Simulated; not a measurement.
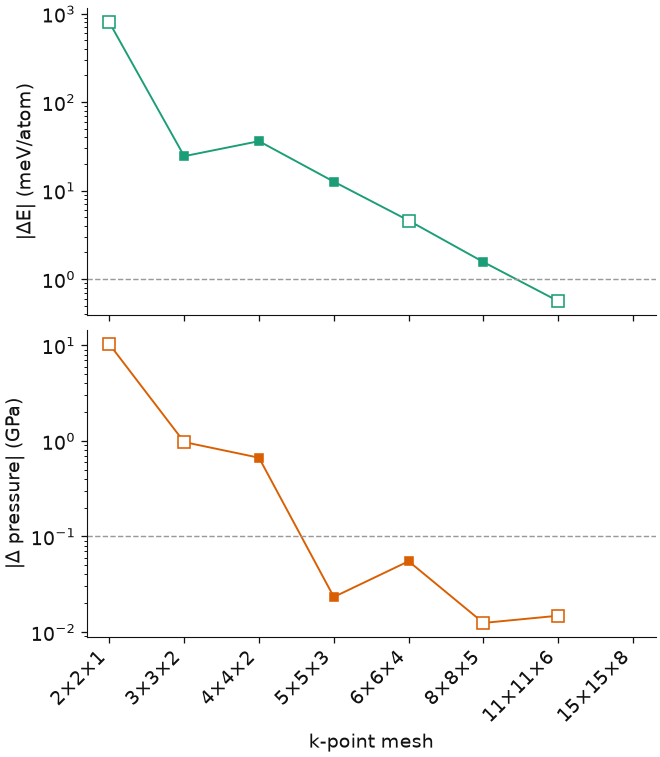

Convergence test: the k-point mesh is varied and all else is held.
Y (P6_3/mmc, 2 atoms in the cell); DFT, LDA (PW92), plane waves (420 eV) with PAW, scalar-relativistic; Fermi–Dirac smearing of 0.1 eV.
ΔE is the free energy less its value at the densest setting, 15×15×8.
Dashed lines or grey bands mark the tolerance: 1 meV/atom and 0.1 GPa.
On logarithmic panels, open markers lie below the reference value and filled ones above.

Question: From which setting is the free energy converged to 1 meV/atom?

Answer: The free energy is within 1 meV/atom of the densest setting's value from 11×11×6 on. It is off by 790 meV/atom at 2×2×1, 13 meV/atom at 5×5×3 and 1.6 meV/atom at 8×8×5.

Question: And the pressure, to 0.1 GPa?

Answer: The pressure is within 0.1 GPa of the densest setting's value from 5×5×3 on. It is off by 10 GPa at 2×2×1, 0.97 GPa at 3×3×2 and 0.67 GPa at 4×4×2.

Timing: 8 timed runs behind this (inputs of 2 atoms) took 0.38 to 2.8 s of wall time each (median 0.59 s), on 2 threads of Intel Xeon Platinum 8259CL (Skylake/Cascade Lake). The hosts were shared with other jobs. The program was a development build.
